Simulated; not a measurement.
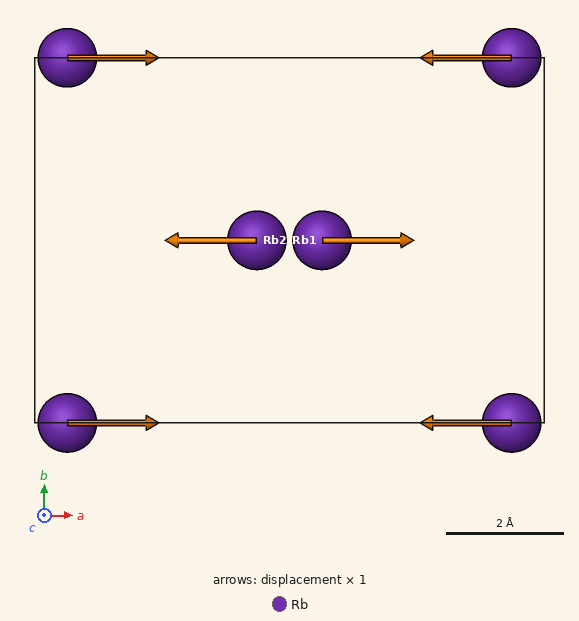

A relaxation of solid Rb (built on the O_12 type) (coarse preliminary run). The starting structure is drawn; orange arrows show the displacements (the part carried along by the change of the cell is left out), at their true length.

A ball-and-stick model of the conventional cell (2 times the calculation's cell), seen along the c axis. Lengths and directions refer to the drawn axes.

Case: O type (C2/m, No. 12).

Theory: DFT PBE, scalar-relativistic, plane waves, PAW.

Input
```yaml
crystal:
  lattice:
    - [4.9202249331, -3.1226080503, 0.0]
    - [4.9202249331, 3.1226080503, 0.0]
    - [-3.5788239094, 0.0, 6.8261905782]
  atoms:
    - { symbol: Rb, position: [0.064, 0.064, 0.153] }
    - { symbol: Rb, position: [0.936, 0.936, 0.847] }
basis:
  ecutwfc: 420
kpoints:
  mp_grid: { grid: [4, 4, 4] }
hamiltonian:
  xc: pbe
scf:
  occupations: { method: gaussian, width: 0.1 }
  lower_state_search: "off"
output:
  forces: true
  stress: true
  eigenvalues: true
relax:
  adjacent_minimum: "off"
  f_tol: 0.04
  max_steps: 70
  cell: { stress_tol: 0.4 }
```

Question: What happened in the run?

Answer: The largest moves relative to the cell, 1.60 Å, are those of Rb1 and Rb2. Rb2 goes along [−2 0 −1]. Cell: a 9.840 → 8.661 Å (−12.0 %), b 6.245 → 5.242 Å (−16.1 %), c 7.707 → 8.462 Å (+9.8 %), β 117.7° → 106.6°. Volume −12.2 %. Some distances before and after: Rb1–Rb2 2.095 → 5.157 Å, Rb1–Rb2 (another image) 7.721 → 5.080 Å, Rb1–Rb2 (another image) 6.061 → 5.015 Å, Rb1–Rb1 6.245 → 5.242 Å. New near contacts form: Rb1–Rb2 (6.06 → 5.01 Å), Rb1–Rb2 (7.72 → 5.08 Å). The space group stays C2/m (No. 12). The energy falls by 6.582 eV per cell of the calculation in 10 accepted moves (11 points after the start). The largest force component goes from 18 to 0.018 eV/Å. Pressure: 8.98 GPa at the start and 0.01 GPa at the end. The SCF was repeated once at an unchanged geometry on a basis and grid sized afresh for the cell, which shifted the energy by 0.1 meV per cell of the calculation at most. The run took of the order of 23 core-seconds on a shared host.
